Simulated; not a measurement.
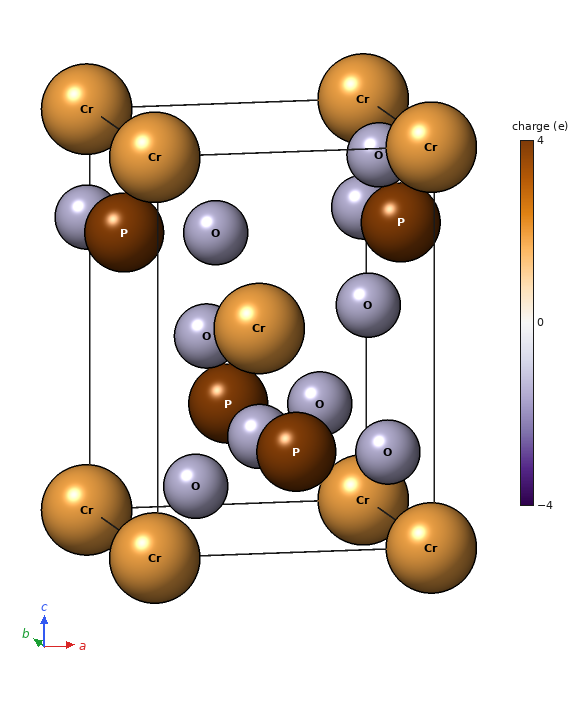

The crystal in a spheres-only representation, seen slightly off an axis. Thin lines show the cell (the run's own, in a reduced setting), with boundary atoms drawn in all their periodic places. The atoms of this CrPO4 cell are coloured by their Bader charge.

Level of theory and settings: DFT, PAW plane waves, r2SCAN, a 500 eV plane-wave basis, k-points about 0.37 Å⁻¹ apart, Gaussian smearing of 0.029 eV, collinear spins. The state is ferromagnetic.

Question: What charges do the elements carry?

Answer: Most positive: P; most negative: O. Charges: about Cr +1.9 e; P +3.9 e; O -1.5 to -1.4 e. The transfer is large, as in an ionic solid.

The initial geometry was a generated cell, made by putting these elements into a known structure type (the compound may or may not exist in this form). The atoms were relaxed in a fixed cell with DFT, PAW plane waves, r2SCAN.

At this level of theory the cell isn't at rest (compressed, at 6 GPa), so its distances can differ from those at equilibrium, the more so the softer the solid, and its magnetic state may change on relaxation.

Run time: the run behind this (12 atoms in its input) took 10 min on 2 threads of Intel Xeon 6975P-C (Granite Rapids). Command: `dft run input.yaml --threads 2 --pin off --max-ram 4096MiB --backend cpu --events-out ev --progress --plain --runs-dir out`. The host was shared with other jobs. The program was a development build.
